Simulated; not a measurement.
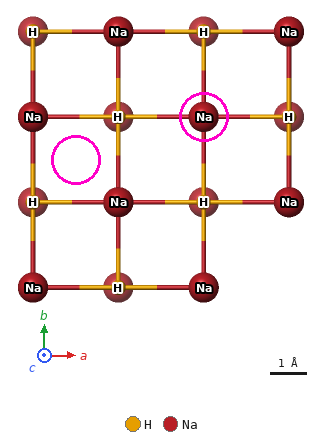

Perfect NaH. Style: ball-and-stick. Shown: the atoms within 5.4 Å of one point, in a slice 5.0 Å thick across the line of sight, along the c axis.

Computed with an electronic-structure code, DFT, PBEsol, PAW, plane waves. Set-up: plane-wave cutoff 420 eV; k-point mesh 1 × 1 × 1; mesh shifted by (0.25, 0.25, 0.25); collinear spin. Fermi-Dirac smearing of 0.01 eV. A uniform background neutralises the charged cell. The axes drawn are those of the host's conventional cell.

A sodium atom is replaced by silicon and an extra sodium atom is put between the host's atoms (an interstitial), the two sites 4.0 Å apart at the ringed places, in charge state −1. The supercell has 64 sites, and the atoms are relaxed at the host's cell.

Question: Predict the relaxed surroundings of the defect.

Answer: In the host the Na atom has 6 H at 2.40 Å; the Si atom ends with 1 H at 1.58 Å. The Na atom starts with 4 H at 2.07 to 2.08 Å, 4 Na at 2.07 to 2.08 Å around its place and ends with 3 H at 2.04 to 2.28 Å. Of the host's atoms, a sodium atom moves furthest from its site, by 1.03 Å. The Si atom itself moves about 1.49 Å from where it was put, the exact value depending on how a shift of the host is counted. The Na atom itself moves about 0.81 Å from where it was put, the exact value depending on how a shift of the host is counted. The cell's net moment is 1.00 μB.

The relaxed defect, seen from the same direction:

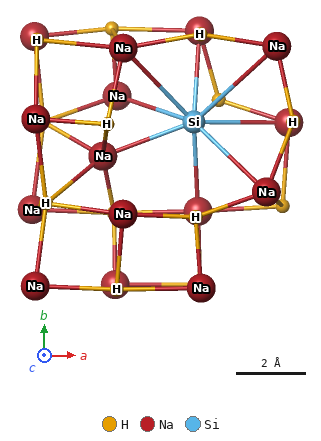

Limits of the set-up: the cell is charged, on a uniform background, and energies carry no finite-size correction.

The PBEsol relaxation behind this (65 atoms in its input) took 12 s on one NVIDIA GB200 GPU, with 8 threads of Arm Neoverse V2. Launch command: `dft run in.yaml --threads 8 --pin off --max-ram 118750MiB --runs-dir r --events-out ev --progress --plain --backend cuda --devices 0, --max-vram 170GiB`. The machine was shared, and the program was a development build.
